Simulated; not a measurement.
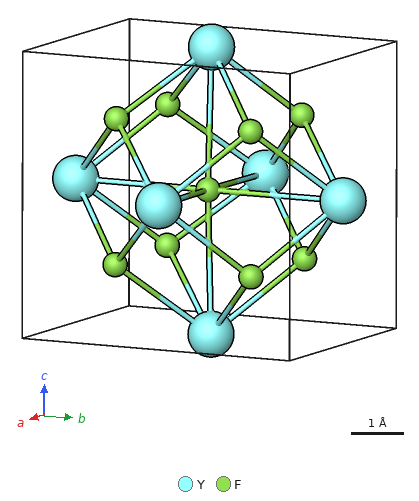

Starting frame of a dynamics run of a 12-atom cell of YF3. Style: ball-and-stick. Shown: the simulation cell, slightly off an axis. Bonds to atoms that aren't drawn are left out.

Level of theory: DFT, PAW plane waves, PBE.

The input:
```yaml
crystal:
  lattice:
    - [5.700337, 0.075369, -0.015074]
    - [0.075369, 5.682527, -0.087314]
    - [-0.015074, -0.087314, 5.652127]
  atoms:
    - { symbol: "Y", position: [0.499423, 0.506348, 0.997839] }
    - { symbol: "Y", position: [0.996988, 0.50829, 0.501891] }
    - { symbol: "Y", position: [0.501731, 0.000369, 0.501159] }
    - { symbol: F, position: [0.49951, 0.493671, 0.500106] }
    - { symbol: F, position: [0.256287, 0.2449, 0.259073] }
    - { symbol: F, position: [0.751351, 0.247891, 0.248168] }
    - { symbol: F, position: [0.746331, 0.754132, 0.244574] }
    - { symbol: F, position: [0.240861, 0.752538, 0.250174] }
    - { symbol: F, position: [0.255608, 0.747028, 0.751786] }
    - { symbol: F, position: [0.741278, 0.749251, 0.749954] }
    - { symbol: F, position: [0.752621, 0.252537, 0.757154] }
    - { symbol: F, position: [0.25966, 0.247083, 0.750383] }
kpoints:
  mp_grid: { grid: [3, 3, 3] }
magnetization:
  spin_polarized: false
scf:
  occupations: { method: gaussian, width: 0.1 }
hamiltonian:
  pseudopotentials: { kind: paw }
  xc: pbe
basis:
  ecutwfc: 420
md:
  timestep: 1.5
  n_steps: 60
  ensemble: nvt_langevin
  temperature: 1200.0
  initial_velocities: maxwell_boltzmann
  seed: 664648
```

Run as
```bash
dft run input.yaml --threads 2 --pin off --max-ram 2560MiB --backend cpu --events-out ev --progress --plain --runs-dir out
```

Question: What does the trajectory do?

Answer: The mean temperature in the second half is 1502 K (standard deviation 327 K). The potential energy still changes at the end, so equilibrium isn't shown. The potential energy in the second half lies on average 49.5 meV per atom above the first frame. In the second half of the run the atoms are, in the root-mean-square, this far from where they began (common drift taken out): F 0.47 Å, Y 0.28 Å. The run lasts only 90 fs, too short to tell vibration from diffusion.

Along the run (each row but the first and the last is the mean over the interval that it begins):

```json
{"time (fs)": "0.0", "potential energy (meV/atom)": "0.0", "T (K)": "1100"}
{"time (fs)": "10.5", "potential energy (meV/atom)": "41.7", "T (K)": "910"}
{"time (fs)": "21.0", "potential energy (meV/atom)": "81.2", "T (K)": "782"}
{"time (fs)": "31.5", "potential energy (meV/atom)": "93.3", "T (K)": "985"}
{"time (fs)": "42.0", "potential energy (meV/atom)": "99.8", "T (K)": "1007"}
{"time (fs)": "52.5", "potential energy (meV/atom)": "76.8", "T (K)": "1389"}
{"time (fs)": "63.0", "potential energy (meV/atom)": "33.4", "T (K)": "1855"}
{"time (fs)": "73.5", "potential energy (meV/atom)": "19.8", "T (K)": "1760"}
{"time (fs)": "84.0", "potential energy (meV/atom)": "21.3", "T (K)": "1312"}
```

The paths of the atoms:

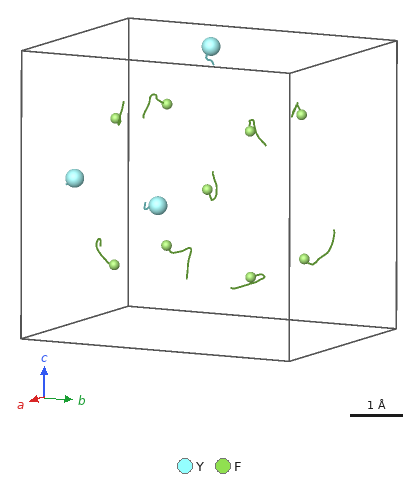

The run took of the order of 21 core-minutes on a shared host.
